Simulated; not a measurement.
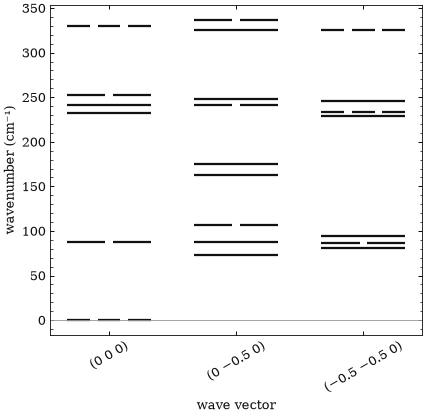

The picture above shows the phonon frequencies at several wave vectors (in fractions of the reciprocal vectors of the given cell). Imaginary frequencies are drawn as negative.

Calculation: harmonic phonon frequencies at the irreducible points of a q mesh with atoms at rest in the given cell, q in fractions of the reciprocal cell vectors, no long-range term at q = 0, imaginary frequencies are negative, the first points where there are many; plane waves with PAW datasets. Level: PBE, no spin polarisation.

For which of these solids was it computed?
A. LiBH₄, P1 (No. 1), 10.4 Å³/atom
B. Ga₂AsP, P-4m2 (No. 115), 22.2 Å³/atom
C. LiF, Fm-3m (No. 225), 8.4 Å³/atom

B, Ga₂AsP: modes from 0.0 to 340.0 cm⁻¹. The others give: LiF, modes from 0.0 to 603.1 cm⁻¹; LiBH₄, modes from 0.0 to 2409.2 cm⁻¹.

For Ga₂AsP, limits of the calculation: response not fully shown to be converged on the k mesh; vibrations at or below zero.

For LiBH₄, limits of the calculation: vibrations at or below zero.

Cost: 3 timed runs behind this (PBE phonon) needed 2.6 to 24 min of wall time each, on 1 to 4 threads of various AMD EPYC, Arm Neoverse and Intel Xeon processors. The hosts were shared, so the times are rough. The program was a development build.
